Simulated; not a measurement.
## MgO: band-structure calculation (part 2 of 2)

MgO (I4/mmm, 2 atoms in the cell); DFT, HSE06, plane waves, PAW, no spin polarisation; cutoff 420 eV, 8×8×8 k-mesh, fixed occupations. The structure was built on a prototype by a generator. The geometry comes from this level: r2SCAN (a point of a series of strains). It belongs to a series of runs on one base structure; here: uniaxial_z strain -2.0%.

## File bands.tsv, continued
```
3.874199	-76.535993	-41.510762	-41.426605	-41.417906	-17.512813	-5.052945	-0.780922	-0.741193	9.858424	15.185661	18.422747	18.911639
4.941775	-76.532405	-41.473828	-41.465690	-41.449614	-17.199107	-3.285398	-3.230409	-1.919269	13.709586	13.957799	14.585002	17.925846
```

## File rho_z.tsv
```
# z_ang	rho[e/angstrom^3]
# format = dft-planar-average/11
# lattice	0.000000000	2.102167415	2.060124067
# lattice	2.102167415	0.000000000	2.060124067
# lattice	2.102167415	2.102167415	0.000000000
# sites	2
# site	12	0.000000000	0.000000000	0.000000000
# site	8	2.102167415	2.102167415	2.060124067
0.000000	1.788697e0
0.148646	1.615609e0
0.297291	1.198346e0
0.445937	7.622804e-1
0.594583	4.884482e-1
0.743228	4.197064e-1
0.891874	5.009474e-1
1.040520	6.560265e-1
1.189165	8.197864e-1
1.337811	9.400942e-1
1.486457	9.836800e-1
1.635103	9.400942e-1
1.783748	8.197864e-1
1.932394	6.560265e-1
2.081040	5.009474e-1
2.229685	4.197064e-1
2.378331	4.884482e-1
2.526977	7.622804e-1
2.675622	1.198346e0
2.824268	1.615609e0
```

## File v_z.tsv
```
# z_ang	v_es[eV]	v_tot[eV]
# format = dft-planar-average/11
# xc	hse06
# density_cutoff_ev	1680
# datasets	Mg=:simpson_from_first_knot:soft:fock:shift=0	O=:simpson_from_first_knot:soft:fock:shift=0
# lattice	0.000000000	2.102167415	2.060124067
# lattice	2.102167415	0.000000000	2.060124067
# lattice	2.102167415	2.102167415	0.000000000
# sites	2
# site	12	0.000000000	0.000000000	0.000000000
# site	8	2.102167415	2.102167415	2.060124067
0.000000	-2.502117e0	-1.056348e1
0.148646	-1.884755e0	-9.986176e0
0.297291	-1.898737e-1	-8.386738e0
0.445937	2.182797e0	-6.146178e0
0.594583	4.551356e0	-3.939717e0
0.743228	5.767847e0	-2.940475e0
0.891874	5.776360e0	-3.234596e0
1.040520	5.248325e0	-4.120188e0
1.189165	4.537956e0	-5.193899e0
1.337811	3.969755e0	-6.011382e0
1.486457	3.757710e0	-6.296163e0
1.635103	3.969755e0	-6.011382e0
1.783748	4.537956e0	-5.193899e0
1.932394	5.248325e0	-4.120188e0
2.081040	5.776360e0	-3.234596e0
2.229685	5.767847e0	-2.940475e0
2.378331	4.551356e0	-3.939717e0
2.526977	2.182797e0	-6.146178e0
2.675622	-1.898737e-1	-8.386738e0
2.824268	-1.884755e0	-9.986176e0
```

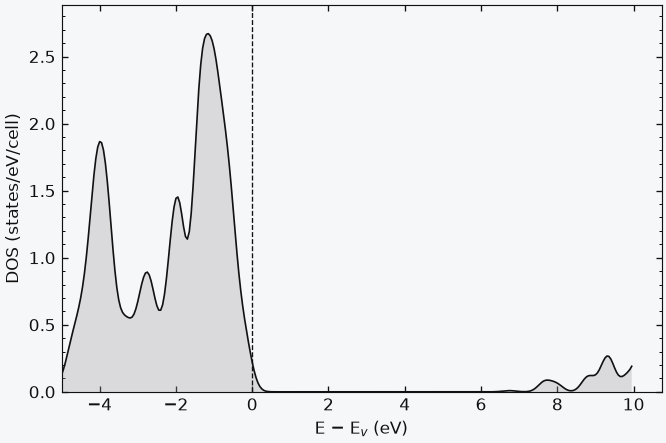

**Figure 1.** Density of states (the curve is built from the levels of the k mesh with Gaussians 0.4 eV wide, which also blur the band edges), with energies from the valence-band top. There is a gap of 6.74 eV on the k-point mesh. Small ripples come from the finite k-point mesh.

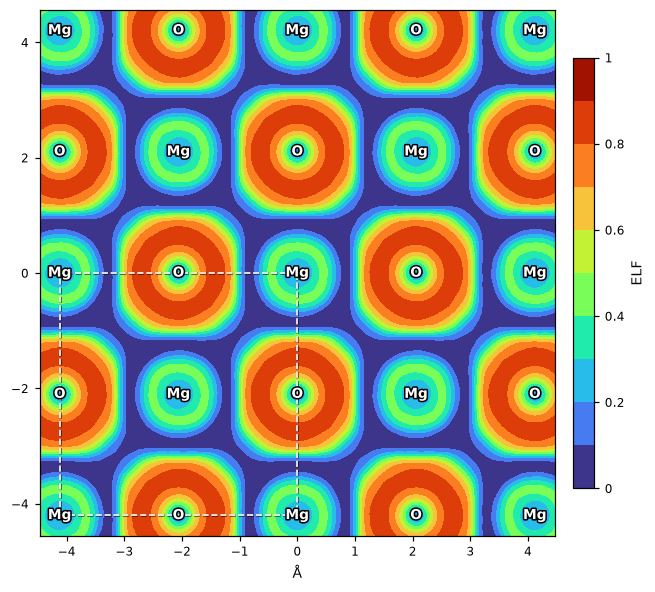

**Figure 2.** Electron localisation function on the (11̄0) plane of the conventional cell. The section cuts through Mg and O sites. Mg–O (2.06 Å): the ELF is about 0.35 at the midpoint. Mg–O (2.10 Å): the ELF is about 0.35 at the midpoint, which marks a largely ionic contact. The plotted fields are those of the smooth pseudo-waves, so they aren't physical inside the PAW spheres.

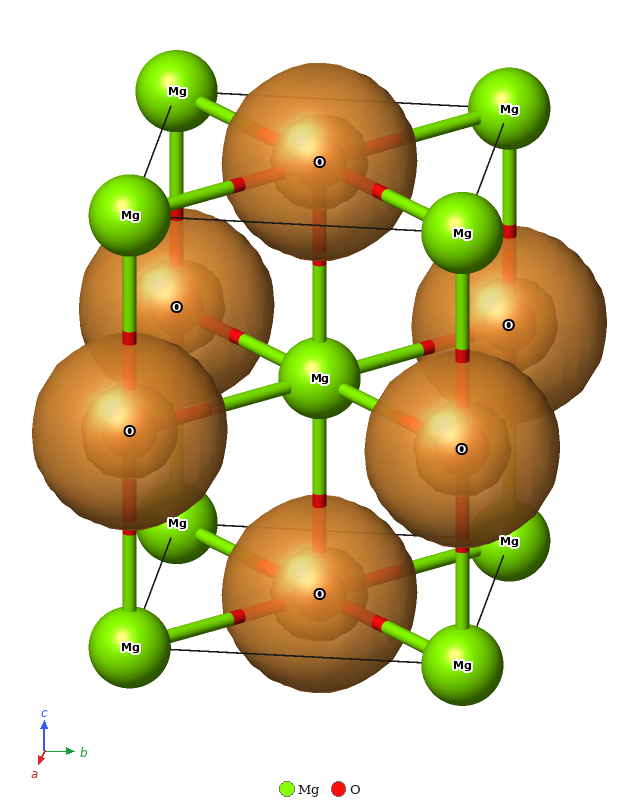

**Figure 3.** Isosurface of the ELF at 0.75 (orange), seen at an oblique angle. Only the valence region is drawn (cores and ρ < 0.01 e/Å³ removed). Sticks mark near contacts. The outline is the cell set on symmetry axes. Values along some short contacts: Mg–O (2.06 Å): the ELF is about 0.35 at the midpoint. Mg–O (2.10 Å): the ELF is about 0.35 at the midpoint (a largely ionic contact).

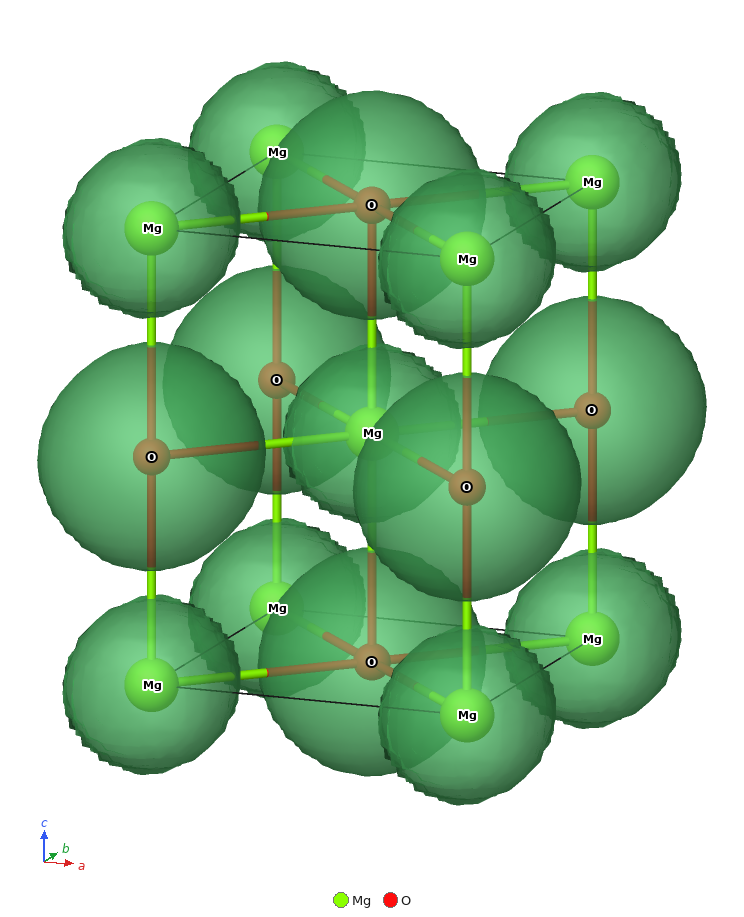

**Figure 4.** Isosurface of the valence charge density (pseudo) at 0.4 e/Å³ (green), seen slightly off an axis. Sticks mark near contacts. The outline is the cell set on symmetry axes. At this value the density breaks into separate islands; it holds about 85 % of the electrons treated as valence (semicore included). It is pinched off along the Mg–O (2.06 Å) and Mg–O (2.10 Å) contacts. On the grid the lowest density along these lines, outside the cores, is 0.31 e/Å³ (Mg–O, 2.06 Å) and 0.28 e/Å³ (Mg–O, 2.10 Å).

The run was set up as follows.

## Input file
```yaml
crystal:
  lattice:
    - [0.0, 2.1021674155, 2.0601240671]
    - [2.1021674155, 0.0, 2.0601240671]
    - [2.1021674155, 2.1021674155, 0.0]
  atoms:
    - { symbol: Mg, position: [0.0, 0.0, 0.0] }
    - { symbol: O, position: [0.5, 0.5, 0.5] }
kpoints:
  mp_grid: { grid: [8, 8, 8] }
  band_path:
    path:
      - [0.0, 0.0, 0.0]
      - [0.5, 0.0, 0.5]
      - [0.625, 0.25, 0.625]
      - [0.375, 0.375, 0.75]
      - [0.5, 0.5, 0.5]
      - [0.5, 0.25, 0.75]
    npoints: 1
hamiltonian:
  xc: hse06
scf:
  occupations: { method: fixed }
  n_extra_bands: 4
output:
  forces: true
  stress: true
  eigenvalues: true
  write_density: true
  write_potential: true
  elf: true
  volumetric_format: npy
```

## Results in brief

| quantity | value |
| --- | --- |
| outcome | converged |
| space group (tolerance 0.01 Å) | I4/mmm (139) |
| electrons treated | 16 |
| free energy | −2494.3421 eV |
| Fermi energy | 7.213 eV |
| gap on the k-point mesh | 6.74 eV |
| pressure | 3.30 GPa |
| largest force (length of the vector) | under 0.001 eV/Å |
| hardware | 1 × NVIDIA H100 80GB HBM3, 2 threads of AMD EPYC (Zen 3), 1656 GiB of memory available, shared host |
| wall time | 24 s (CPU time 23 s) |
| peak memory | 1.6 GiB |

## Remarks

The program warns: the exchange loop's threshold is looser than advised for the stress; the SCF threshold is looser than advised for the printed stress.
